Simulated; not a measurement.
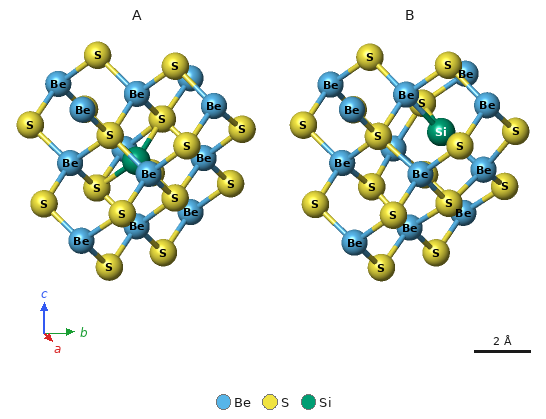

Two geometries of a defect cell of composition Be32S32Si, drawn at one scale. One is the start of a relaxation, the other its converged end. The picture is a ball-and-stick view of the atoms within 4.2 Å of the atom that moves most (axes of the cell of the calculation (origin shifted)), seen slightly off an axis.

Method: DFT, PBEsol, PAW, plane waves. Settings: plane-wave cutoff 420 eV; k-point mesh 1 × 1 × 1; mesh shifted by (0.25, 0.25, 0.25); no spin polarisation; atoms relaxed in a fixed cell; force threshold 0.03 eV/Å; at most 80 steps.

Question: Which geometry has the lower energy?

Answer: Structure B is the relaxed one. The Si atom moves most: 1.56 Å roughly along [0 1 1]. Largest moves by element: Si 1.56 Å, S 1.06 Å, Be 0.50 Å. The lattice vectors keep their values. Among the contacts that change: Be–S 2.155 → 3.606 Å, S–Si 2.082 → 3.294 Å, S–Si 4.039 → 2.877 Å, S–Si 2.085 → 3.062 Å. New near contacts form: Be–Si (2.45 → 2.03 Å). Near contacts open: Be–S (2.05 → 2.81 Å), Be–S (2.16 → 3.61 Å), S–Si (2.07 → 2.80 Å), S–Si (2.08 → 3.06 Å). Among the angles between lasting bonds that change: Be–S–Si 177.7° → 105.9°, Be–S–Be 110.7° → 136.4°, Be–S–Si 69.7° → 91.1°. After 18 accepted moves (20 points after the start) the energy has fallen by 5.256 eV per cell of the calculation. The largest force component goes from 2.4 to 0.015 eV/Å. The line search rejected the trial steps at points 14, 18 of the run, counted from 0. Cost: 96 s on 8 threads of Intel(R) Xeon(R) Platinum 8259CL CPU @ 2.50GHz, peak memory 1.5 GiB.
